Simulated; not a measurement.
Co

```
CELL_PARAMETERS angstrom
2.22992 0.00000 0.00000
0.00000 2.22992 0.00000
0.00000 0.00000 2.22992
ATOMIC_POSITIONS crystal
Co 0.00000 0.00000 0.00000
```

Space group Pm-3m; set up as Co, simple cubic; a generated structure, not necessarily the stable one; changed on purpose from its base cell (volume × 0.88); computed pressure about 27 GPa in this cell; spin-polarised.

The calculation used an electronic-structure code, DFT, r2SCAN, plane waves (500 eV) with PAW, scalar-relativistic.

The density is the valence pseudo-density of a PAW calculation; it isn't the true density close to the nuclei.

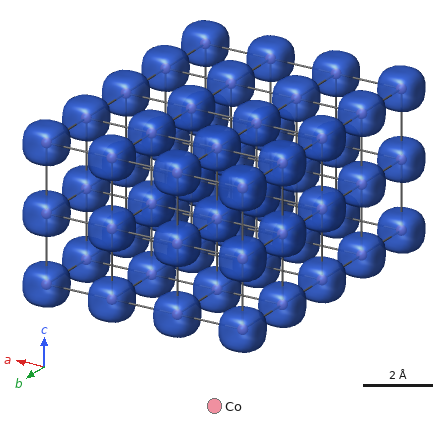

Figure 1. Isosurfaces of the spin density at +0.3 (blue) and −0.3 e/Å³ (red), seen at an oblique angle. Sticks mark near contacts.

Question: Describe the spin distribution.

Answer: The largest spin moments sit on Co: +2.0 μB in one cell of 1 atoms: parallel main moments, as the calculation's own cell holds one site of this kind. The cell of the calculation (1 atoms) carries 2.0 μB of net spin moment. Only one sign reaches the isovalue.

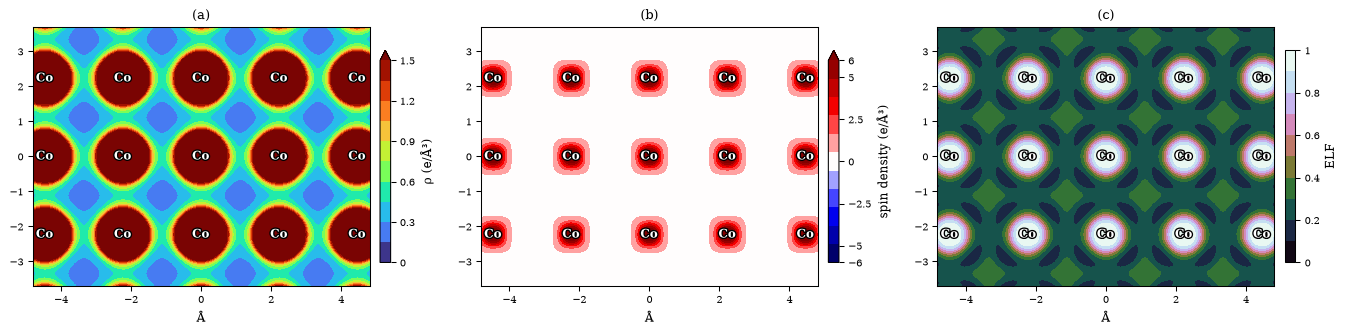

Figure 2. (a) valence pseudo-density; (b) magnetisation density (up minus down); (c) ELF on the (010) plane of the conventional cell.

Question: What do the fields say about this system?

Answer: Atoms in the plane: Co.
Co–Co (2.23 Å): ρ at the midpoint is about 0.49 e/Å³; the ELF is about 0.20 at the midpoint: no localised pair shows between them.
Between the atoms the lowest density in this plane is 0.23 e/Å³.
The features right at Co lie inside the PAW spheres, where the map follows smoothed inner orbitals and isn't to be read closely.

Question: Does the calculation give a band gap?

Answer: It is gapless in this calculation (a metal or semimetal).

The r2SCAN equation of state behind this took 21 s on one thread of Intel Xeon Platinum 8259CL (Skylake/Cascade Lake). Command: `dft run input.yaml --threads 1 --pin off --max-ram 3584MiB --backend cpu --events-out ev --progress --plain --runs-dir out`. The host was shared, so the time is rough. The program was a development build.
